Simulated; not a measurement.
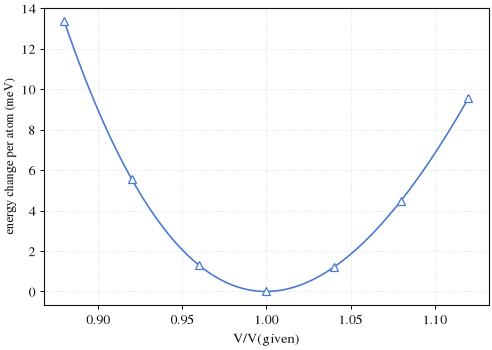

The figure shows the energy change per atom against V/V(given) for Li, space group Pm-3m (No. 221).

Structure:
```cif
data_structure
_symmetry_space_group_name_H-M 'P 1'
_symmetry_Int_Tables_number 1
_cell_length_a 2.7294
_cell_length_b 2.7294
_cell_length_c 2.7294
_cell_angle_alpha 90.000
_cell_angle_beta 90.000
_cell_angle_gamma 90.000
_cell_volume 20.33
loop_
_atom_site_label
_atom_site_type_symbol
_atom_site_fract_x
_atom_site_fract_y
_atom_site_fract_z
_atom_site_occupancy
Li1 Li 0.00000 0.00000 0.00000 1
```

Computed with an electronic-structure code: plane-wave DFT, scalar-relativistic PAW made under PBE with cores redone for the functional, no dispersion; the given relaxed cell is scaled uniformly, energy at zero smearing counts from the unscaled cell, pressure at the given Fermi-Dirac smearing is positive in compression. Level: PBEsol, no spin polarisation.

- wave cutoff: 420 eV
- smearing width: 0.1 eV
- k mesh: 13×13×13

V(given) is 20.33 Å³/atom.

From this curve and the settings, what does the calculation give for the pressure at the same points?

The pressure falls from 1.95 GPa at V/V(given) 0.88 to −1.12 GPa at 1.12, and changes sign near 1.00.

| V/V(given) | pressure (GPa) |
| --- | --- |
| 0.88 | 1.95 |
| 0.92 | 1.19 |
| 0.96 | 0.56 |
| 1.00 | 0.03 |
| 1.04 | −0.42 |
| 1.08 | −0.80 |
| 1.12 | −1.12 |

Run times: 7 timed runs behind this (PBEsol equation of state) took 0.31 to 0.45 s of wall time each (median 0.32 s), on 2 threads of Arm Neoverse V2. The hosts were shared, and the program was a development build.
